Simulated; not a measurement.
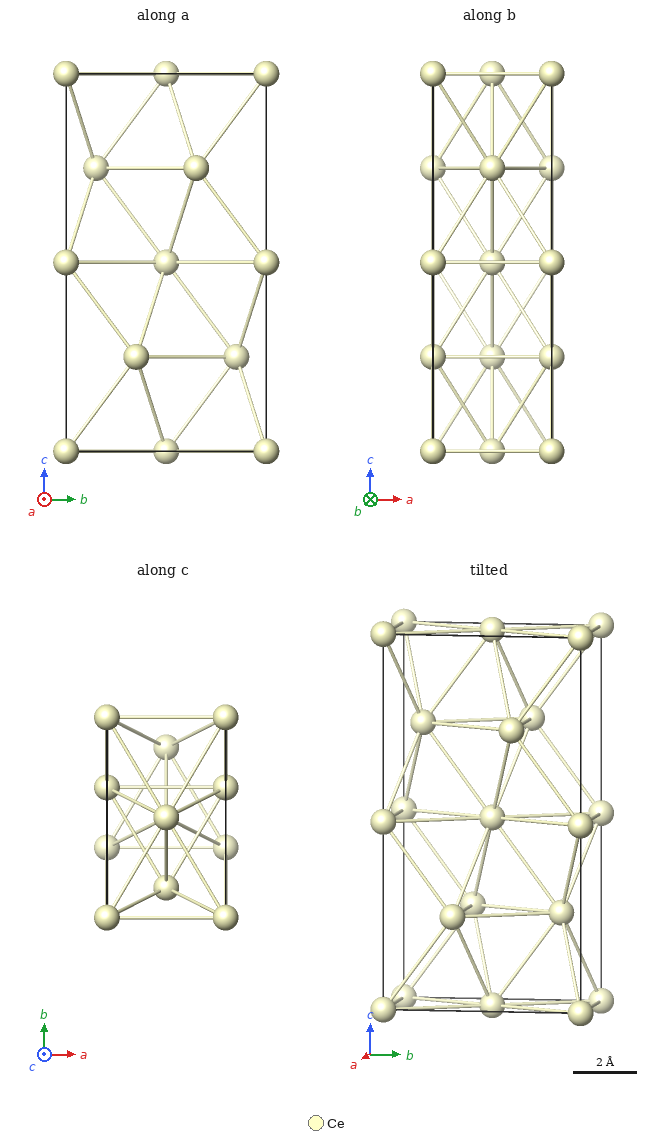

View along the a axis, along the b axis, along the c axis and slightly off an axis, drawn as a ball-and-stick model. The parallelepiped is the conventional unit cell.

Lattice parameters: a = 3.7953 Å, b = 6.4096 Å, c = 12.0838 Å, α = 90.000°, β = 90.000°, γ = 90.000°.

Q: Set out the cell and atoms as a CIF with its space group and independent sites, with free fractional coordinates to two decimals.

A:
```cif
data_structure
_symmetry_space_group_name_H-M 'C m c m'
_symmetry_Int_Tables_number 63
_cell_length_a 3.7953
_cell_length_b 6.4096
_cell_length_c 12.0838
_cell_angle_alpha 90.000
_cell_angle_beta 90.000
_cell_angle_gamma 90.000
_cell_volume 293.95
loop_
_atom_site_label
_atom_site_type_symbol
_atom_site_symmetry_multiplicity
_atom_site_Wyckoff_symbol
_atom_site_fract_x
_atom_site_fract_y
_atom_site_fract_z
_atom_site_occupancy
Ce1 Ce 4 a 0.00 0.00 0.00 1
Ce2 Ce 4 c 0.50 0.85 0.25 1
```

The cell started as a structure type filled with this element by a generator (whether the element takes this form wasn't checked). The cell was then strained or its atoms displaced on purpose. It was run through an electronic-structure code as a DFT input.

Timing: the PBE+U single point behind this (4 atoms in its input) took 16 s on 4 threads (processor not recorded). The program was a development build.
